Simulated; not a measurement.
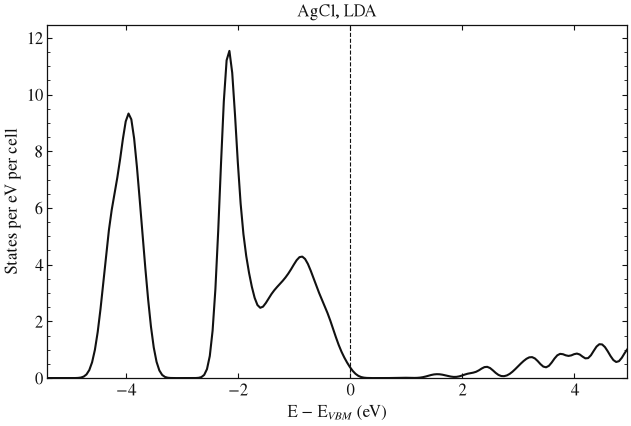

Density of states. Energies are counted from the top of the valence band. The curve is built from the levels of the k mesh with Gaussians 0.3 eV wide, which also blur the band edges.

Structure: AgCl, space group F-43m (No. 216), 2 atoms in the cell, zincblende type.

Method: DFT, LDA, plane waves, PAW, no spin polarisation, 8×8×8 k mesh, 420 eV cutoff.

Metal or insulator, going by the density of states?

There is a gap; over the k points computed it is 0.94 eV (direct among those points).

Where is the tallest peak of the filled states in the window?

Within the window shown, the tallest peak of the filled states lies 2.1 eV under the valence-band top, at about 12 states per eV and cell.

How wide is the upper valence band?

The upper group of valence states starts about 2.3 eV under the valence-band top, with a gap beneath it; it holds about 10 electrons a cell.

Cost: the LDA single point behind this (2 atoms in its input) took 2.1 s (wall time) on 2 threads of Arm Neoverse V1. Command: `dft run input.yaml --threads 2 --pin off --max-ram 2211MiB --backend cpu --events-out ev --progress --plain --runs-dir out`. The host was shared, and the program was a development build.
